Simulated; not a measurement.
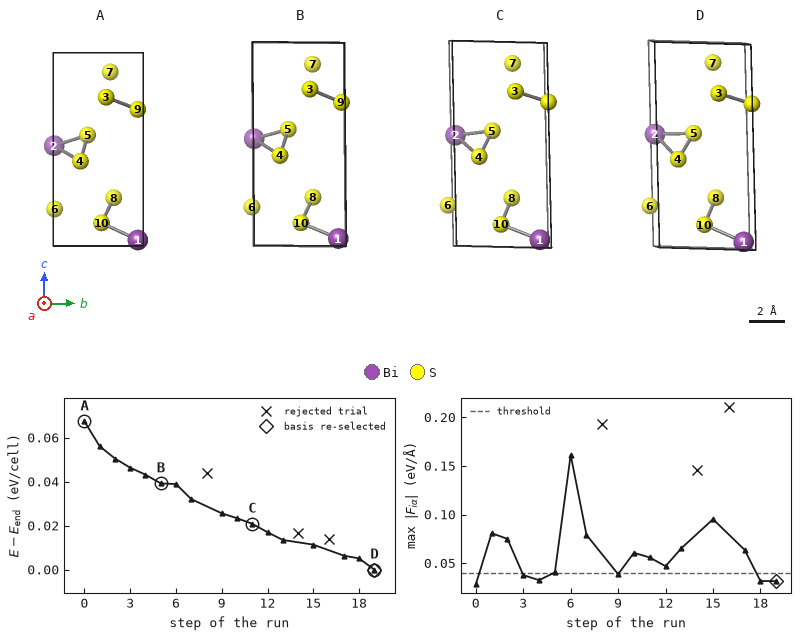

Frames of a relaxation of solid BiS₄ (a generated structure, set up in P1) (coarse preliminary run), marked on the history of the run. A ball-and-stick model of the cell of the calculation, seen along the a axis.

Method: DFT PBE, scalar-relativistic, plane waves, PAW. Set-up: plane-wave cutoff 420 eV; k-point mesh 4 × 4 × 2; occupations gaussian; smearing width 0.1 eV; no spin polarisation; cell and atoms relaxed; force threshold 0.04 eV/Å; at most 70 steps.

Q: What happens along the run?

A: The largest move relative to the cell is that of Bi1, 0.58 Å roughly along [−2 −1 0]. By element the largest moves are Bi 0.58 Å, S 0.49 Å. The drawn cell changes as follows: a 4.900 → 4.483 Å (−8.5 %), b 5.281 → 5.685 Å (+7.6 %), c 11.361 → 12.074 Å (+6.3 %), α 89.9° → 92.9°, β 87.0° → 89.7°, γ 88.0° → 79.8°; the volume changes by +3.1 %. Among the contacts that change: Bi2–S4 3.454 → 3.134 Å, Bi1–S6 3.534 → 3.253 Å, Bi2–S9 2.612 → 2.673 Å, Bi1–S6 (another image) 2.657 → 2.688 Å. Bond angles that change, for instance: Bi2–S5–S4 94.0° → 82.8°, S5–Bi2–S9 105.0° → 114.1°, Bi2–S4–S5 109.6° → 101.2°. The space group stays P1 (No. 1). Over 15 accepted moves (19 points after the start) the energy falls by 67.4 meV per cell of the calculation. Largest force component: 0.028 eV/Å at the start, 0.032 eV/Å at the end. The pressure goes from 0.26 to 0.06 GPa. The line search rejected the trial steps at points 8, 14, 16 of the run, counted from 0. The SCF was repeated once at an unchanged geometry on a basis and grid sized afresh for the cell, which shifted the energy by 5.1 meV per cell of the calculation at most. Energy changes below include the shifts from bases selected anew. From step 0 to 5: S atoms move most (0.20 Å), volume +6.4 %, energy −28.2 meV per cell of the calculation. From step 5 to 11: Bi2 moves most (0.34 Å), volume −0.6 %, energy −18.4 meV per cell of the calculation. From step 11 to 19: S4 moves most (0.26 Å), volume −2.5 %, energy −20.8 meV per cell of the calculation.

```tsv
step	E − E(0), meV/atom	largest force component, eV/Å	pressure, GPa	volume, Å³/atom	note
0	0.00	0.0281	0.26	29.343	
1	-1.13	0.0808	0.01	30.240	
2	-1.68	0.0750	-0.05	30.794	
3	-2.10	0.0378	-0.03	30.985	
4	-2.42	0.0325	0.01	31.115	
5	-2.82	0.0405	-0.01	31.232	
6	-2.85	0.1613	-0.08	31.384	
7	-3.53	0.0791	0.04	31.201	
8	-2.37	0.1930	-0.18	30.973	rejected
9	-4.18	0.0387	0.05	31.090	
10	-4.40	0.0606	-0.08	31.070	
11	-4.65	0.0558	-0.04	31.032	
12	-5.04	0.0469	-0.01	30.912	
13	-5.39	0.0653	0.02	30.750	
14	-5.06	0.1454	0.06	30.436	rejected
15	-5.60	0.0952	0.02	30.564	
16	-5.35	0.2109	0.07	30.347	rejected
17	-6.10	0.0637	-0.08	30.381	
18	-6.23	0.0317	0.03	30.244	
19	-6.74	0.0315	0.06	30.244	same geometry, new basis
```

The PBE cell relaxation behind this (10 atoms in its input) took 9.2 min of wall time on one thread of Arm Neoverse V1, with a peak memory of 0.54 GiB. Command: `dft run input.yaml --threads 1 --pin off --max-ram 2560MiB --backend cpu --events-out ev --progress --plain --runs-dir out`. The host was shared, and the program was a development build.
